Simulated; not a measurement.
**Ir: one change and its effect**

System: Ir (Im-3m, 1 atom in the cell).
Method of the first run: DFT, LDA, PAW with the program's default frozen-core files, scalar-relativistic, no spin polarisation.

The structure was built on a prototype by a generator; it need not be a known phase. Text and figures count atoms from 1; the logs count them from 0 in places.

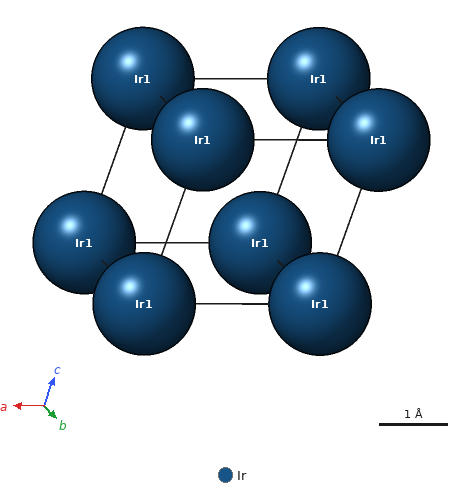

Figure 1. The starting structure (spheres-only view of the cell of the calculation, seen at an oblique angle; atoms are numbered from 1 in the order of the input). An atom can appear more than once, as a periodic image.

Input file, the first run:
```yaml
crystal:
  lattice:
    - [-1.5126704496, 1.5126704496, 1.5126704496]
    - [1.5126704496, -1.5126704496, 1.5126704496]
    - [1.5126704496, 1.5126704496, -1.5126704496]
  atoms:
    - { symbol: Ir, position: [0.0, 0.0, 0.0] }
kpoints:
  mp_grid: { grid: [20, 20, 20] }
scf:
  occupations: { method: fermi_dirac, width: 0.08 }
hamiltonian:
  xc: lda
  pseudopotentials: { kind: paw }
output:
  forces: true
  stress: true
relax:
  f_tol: 0.005
  max_steps: 40
  cell: {}
```

Launched with:
```bash
dft run input.yaml --threads 1 --pin off --max-ram 2048MiB --backend cpu --events-out ev --progress --plain --runs-dir out
```

Hardware: 1 thread of Arm Neoverse V1, 112 GiB of memory available, shared host.

Output, shortened to warnings, some set-up lines, iterations and results (the first run):
```
Basis set: ecut = 420 eV, 249 PW (Γ)
Symmetry: 48 space group operations
k-points: 256 of 8000
Initial density: superposition of atomic densities (neutral atoms: chi_scale 0, normalization atom), corrected by the library's trained network
[...]
SCF iter   1: F=—  HF=-11662.703714 eV  |F-HF|=—  |Δ(HF+E_count)|=         —  Δρ=6.36e-3  dr2=1.92e-3  ethr=1.77e-3  ⟨swp⟩=5.0  Hψ=16872  notcnv=0
SCF iter   2: F=—  HF=-11662.703496 eV  |F-HF|=—  |Δ(HF+E_count)|=   2.18e-4  Δρ=2.99e-3  dr2=2.29e-4  ethr=1.13e-5  ⟨swp⟩=2.3  Hψ=6393  notcnv=0
SCF iter   3: F=—  HF=-11662.703583 eV  |F-HF|=—  |Δ(HF+E_count)|=   8.77e-5  Δρ=1.14e-3  dr2=3.78e-5  ethr=1.35e-6  ⟨swp⟩=1.0  Hψ=3362  notcnv=0
SCF iter   4: F=—  HF=-11662.703595 eV  |F-HF|=—  |Δ(HF+E_count)|=   1.14e-5  Δρ=4.29e-5  dr2=5.63e-8  ethr=2.22e-7  ⟨swp⟩=1.5  Hψ=3846  notcnv=0
SCF iter   5: F=-11662.703595 eV  HF=-11662.703595 eV  |F-HF|=1.01e-9  |Δ(HF+E_count)|=   2.43e-8  Δρ=8.18e-6  dr2=2.42e-9  ethr=3.31e-10  ⟨swp⟩=2.3  Hψ=5446  notcnv=0
[... 23 lines ...]
SCF iter   3: F=—  HF=-11662.723694 eV  |F-HF|=—  |Δ(HF+E_count)|=   8.15e-7  Δρ=4.10e-6  dr2=2.16e-9  ethr=4.18e-10  ⟨swp⟩=1.0  Hψ=3328  notcnv=0
SCF iter   4: F=—  HF=-11662.723694 eV  |F-HF|=—  |Δ(HF+E_count)|=  8.57e-10  Δρ=6.71e-7  dr2=1.24e-11  ethr=1.27e-11  ⟨swp⟩=2.3  Hψ=5171  notcnv=0
SCF iter   5: F=-11662.723694 eV  HF=-11662.723694 eV  |F-HF|=5.46e-12  |Δ(HF+E_count)|=  5.46e-12  Δρ=1.47e-7  dr2=8.47e-13  ethr=1.00e-12  ⟨swp⟩=4.0  Hψ=11122  notcnv=0
SCF 5 converged in 5 iterations: F = -11662.723694 eV  dr2 = 8.47e-13
relax step   5: F+E_penalty+E_count = -11662.72369410 eV  Δ(F+E_penalty+E_count) = -1.119e-4 eV  max|allowed force component| = 0.000e0 eV/Å  Δτ_max = 0.0000 Å  P = -0.029 …
basis re-selected at this cell: Δ(F+E_penalty+E_count) = -1.119e-4 eV, ΔP = -0.017 GPa vs the last step (what re-selecting the basis moved, of the pressure what is left beyond the Pulay correction that the steps carried, after the strain that the cell walked since its last selection, with what the …
SCF converged after 5 iterations
Free energy (F): -11662.723694 eV
Harris-Foulkes:  -11662.723694 eV  (|F-HF|=5.46e-12)
Internal energy: -11662.674938 eV  (E = F + TS)
E sigma→0 (E₀):  -11662.699316 eV
Entropy (-TS):   -0.048756 eV (-48.756 meV/atom)
Fermi energy:    24.815156 eV
--- Per-component energies (eV) ---
  E_band       = -92.127373
  E_kinetic    = 624.935978
  E_local      = -1089.850117  (includes V_loc(G=0)·N_el)
  E_nonlocal   = 80.587197
  E_hartree    = 415.417191
  E_xc         = -266.434993
  E_vxc        = -299.898064  (∫ρ·V_xc dr)
  E_paw        = -8953.662959  (= ΣΔE_a)
  E_vpaw       = -238.736769  (= ΣTr[D̂ρ^β])
  E_aug_tail   = 0.000049  (compensation charges beyond the density's cutoff)
  E_ewald      = -2474.078886
  E_core_change = 0.411602  (= ΣΔE_core)
  E_smearing   = -0.048756  (= −TS)
  E_closure    = -0.000000  (closes the sum)
  Σ components = -11662.723694   (vs F -11662.723694, Δ=0.00e0)
--- Forces (eV/Å), atoms counted from 1 ---
  atom   1  Ir     0.00000000    -0.00000000     0.00000000
  max |Σ_I F_I| component: 3.12e-31 eV/Å
--- Stress (GPa, compression-positive) ---
       -0.029390      -0.000000      -0.000000
        0.000000      -0.029390       0.000000
       -0.000000      -0.000000      -0.029390
  P = ⅓ Tr σ = -0.0294 GPa (-0.294 kbar)
--- Relaxed structure (4 steps of the walk, 3 accepted, 1 SCFs on fresh bases) ---
  F+E_penalty+E_count = -11662.72369410 eV   max|allowed force component| = 0.000e0 eV/Å   (the final SCF, on the basis selected at the relaxed cell)
  cell:  # Å, volume = 14.3357 Å³
    - [-1.5303332830983885, 1.5303332830983885, 1.5303332830983885]
    - [1.5303332830983885, -1.5303332830983885, 1.5303332830983885]
    - [1.5303332830983885, 1.5303332830983885, -1.5303332830983885]
  atoms:
    - { symbol: Ir, position: [0.0, 0.0, 0.0] }
```

For the second run the input was changed thus:
```diff
-  mp_grid: { grid: [20, 20, 20] }
+  mp_grid: { grid: [7, 7, 7] }
```

How does the second run compare with the first run?

The free energy of the second run is 68.0 meV per atom lower, which measures how much it depends on this numerical setting. The volume per atom goes from 14.34 to 14.28 Å³. The SCF takes 22 iterations over all geometry steps against 23. The irreducible k-points go from 256 to 20.

Output, shortened to warnings, some set-up lines, iterations and results (the second run):
```
Basis set: ecut = 420 eV, 249 PW (Γ)
Symmetry: 48 space group operations
k-points: 20 of 343
Initial density: superposition of atomic densities (neutral atoms: chi_scale 0, normalization atom), corrected by the library's trained network
[...]
SCF iter   1: F=—  HF=-11662.775210 eV  |F-HF|=—  |Δ(HF+E_count)|=         —  Δρ=6.06e-3  dr2=1.17e-3  ethr=1.77e-3  ⟨swp⟩=5.0  Hψ=1333  notcnv=0
SCF iter   2: F=—  HF=-11662.775302 eV  |F-HF|=—  |Δ(HF+E_count)|=   9.28e-5  Δρ=3.07e-3  dr2=2.43e-4  ethr=6.91e-6  ⟨swp⟩=1.9  Hψ=474  notcnv=0
SCF iter   3: F=—  HF=-11662.775414 eV  |F-HF|=—  |Δ(HF+E_count)|=   1.12e-4  Δρ=7.12e-4  dr2=3.40e-5  ethr=1.43e-6  ⟨swp⟩=2.0  Hψ=347  notcnv=0
SCF iter   4: F=—  HF=-11662.775408 eV  |F-HF|=—  |Δ(HF+E_count)|=   6.02e-6  Δρ=7.53e-5  dr2=3.93e-7  ethr=2.00e-7  ⟨swp⟩=2.4  Hψ=390  notcnv=0
SCF iter   5: F=-11662.775408 eV  HF=-11662.775408 eV  |F-HF|=8.03e-9  |Δ(HF+E_count)|=   1.44e-7  Δρ=2.03e-5  dr2=1.92e-8  ethr=2.31e-9  ⟨swp⟩=2.5  Hψ=371  notcnv=0
[... 22 lines ...]
SCF iter   3: F=—  HF=-11662.791718 eV  |F-HF|=—  |Δ(HF+E_count)|=   7.23e-7  Δρ=4.90e-6  dr2=3.15e-9  ethr=3.59e-10  ⟨swp⟩=1.0  Hψ=260  notcnv=0
SCF iter   4: F=—  HF=-11662.791718 eV  |F-HF|=—  |Δ(HF+E_count)|=   1.21e-9  Δρ=6.85e-7  dr2=1.28e-11  ethr=1.85e-11  ⟨swp⟩=2.2  Hψ=392  notcnv=0
SCF iter   5: F=-11662.791718 eV  HF=-11662.791718 eV  |F-HF|=5.46e-12  |Δ(HF+E_count)|=  1.82e-12  Δρ=1.27e-7  dr2=6.85e-13  ethr=1.00e-12  ⟨swp⟩=4.0  Hψ=870  notcnv=0
SCF 5 converged in 5 iterations: F = -11662.791718 eV  dr2 = 6.85e-13
relax step   5: F+E_penalty+E_count = -11662.79171772 eV  Δ(F+E_penalty+E_count) = -1.009e-4 eV  max|allowed force component| = 0.000e0 eV/Å  Δτ_max = 0.0000 Å  P = -0.027 …
basis re-selected at this cell: Δ(F+E_penalty+E_count) = -1.009e-4 eV, ΔP = -0.019 GPa vs the last step (what re-selecting the basis moved, of the pressure what is left beyond the Pulay correction that the steps carried, after the strain that the cell walked since its last selection, with what the …
SCF converged after 5 iterations
Free energy (F): -11662.791718 eV
Harris-Foulkes:  -11662.791718 eV  (|F-HF|=5.46e-12)
Internal energy: -11662.742109 eV  (E = F + TS)
E sigma→0 (E₀):  -11662.766913 eV
Entropy (-TS):   -0.049609 eV (-49.609 meV/atom)
Fermi energy:    24.885249 eV
--- Per-component energies (eV) ---
  E_band       = -90.834587
  E_kinetic    = 624.855959
  E_local      = -1085.236948  (includes V_loc(G=0)·N_el)
  E_nonlocal   = 80.506170
  E_hartree    = 413.845722
  E_xc         = -266.486931
  E_vxc        = -299.966133  (∫ρ·V_xc dr)
  E_paw        = -8953.623003  (= ΣΔE_a)
  E_vpaw       = -238.685102  (= ΣTr[D̂ρ^β])
  E_aug_tail   = 0.000050  (compensation charges beyond the density's cutoff)
  E_ewald      = -2477.014729
  E_core_change = 0.411602  (= ΣΔE_core)
  E_smearing   = -0.049609  (= −TS)
  E_closure    = 0.000000  (closes the sum)
  Σ components = -11662.791718   (vs F -11662.791718, Δ=0.00e0)
--- Forces (eV/Å), atoms counted from 1 ---
  atom   1  Ir     0.00000000    -0.00000000     0.00000000
  max |Σ_I F_I| component: 5.92e-31 eV/Å
--- Stress (GPa, compression-positive) ---
       -0.027248       0.000000       0.000000
       -0.000000      -0.027248       0.000000
        0.000000       0.000000      -0.027248
  P = ⅓ Tr σ = -0.0272 GPa (-0.272 kbar)
--- Relaxed structure (4 steps of the walk, 3 accepted, 1 SCFs on fresh bases) ---
  F+E_penalty+E_count = -11662.79171772 eV   max|allowed force component| = 0.000e0 eV/Å   (the final SCF, on the basis selected at the relaxed cell)
  cell:  # Å, volume = 14.2848 Å³
    - [-1.5285194795201469, 1.5285194795201469, 1.5285194795201469]
    - [1.5285194795201469, -1.5285194795201469, 1.5285194795201469]
    - [1.5285194795201469, 1.5285194795201469, -1.5285194795201469]
  atoms:
    - { symbol: Ir, position: [0.0, 0.0, 0.0] }
```

The two runs side by side:

| quantity | the first run | the second run |
| --- | --- | --- |
| outcome | converged | converged |
| free energy per atom (eV) | −11662.7237 | −11662.7917 |
| energy per atom, smearing taken to zero (eV) | −11662.6993 | −11662.7669 |
| pressure (GPa) | −0.03 | −0.03 |
| volume per atom (Å³) | 14.34 | 14.28 |
| largest force (eV/Å) | 0.000 | 0.000 |
| SCF iterations | 23 | 22 |
| irreducible k-points | 256 | 20 |
| wall time (shared host) | 12 s | 1.6 s |

For both runs: Spin–orbit coupling is left out, which matters for Ir. For the second run: These settings are looser than, or depart from, a standard set-up, so the numbers are not reference values for this system.
